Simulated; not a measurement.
```yaml
crystal:
  lattice:
    - [3.16491, 0.00000, 0.00000]
    - [0.00000, 3.16491, 0.00000]
    - [0.00000, 0.00000, 3.16491]
  atoms:
    - { symbol: Ti, position: [0.50000, 0.50000, 0.50000] }
    - { symbol: Mo, position: [0.00000, 0.00000, 0.00000] }
```

Space group Pm-3m; a structure generated by program, which may or may not match a known phase; computed without spin polarisation.

The calculation used DFT PBE, scalar-relativistic, plane waves, PAW.

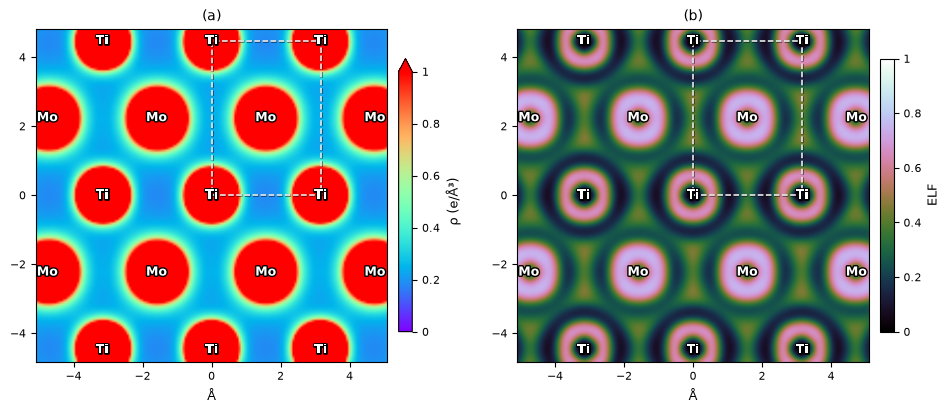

TiMo. (a) valence charge density (pseudo); (b) electron localisation function on the (011) plane of the conventional cell.

Q: What do the fields say about this system?

A: The plane passes through Ti and Mo nuclei.
Ti–Mo (2.74 Å): ρ at the midpoint is about 0.29 e/Å³; the ELF is about 0.25 at the midpoint (no localised pair shows between them).
Between the atoms the lowest density in this plane is 0.18 e/Å³.
The features right at Ti and Mo lie inside the PAW spheres, where the map follows smoothed inner orbitals and isn't to be read closely.

Q: What Bader charges does the calculation give?

A: Electrons move from Ti towards Mo. Bader charges: Ti +0.96 and Mo −0.96 e.

Cost: the PBE single point behind this (2 atoms in its input) needed 29 s (wall time) on one thread of Arm Neoverse V1, with a peak memory of 0.41 GiB. The command was `dft run input.yaml --threads 1 --pin off --max-ram 2048MiB --backend cpu --events-out ev --progress --plain --runs-dir out`. The host was shared, and the program was a development build.
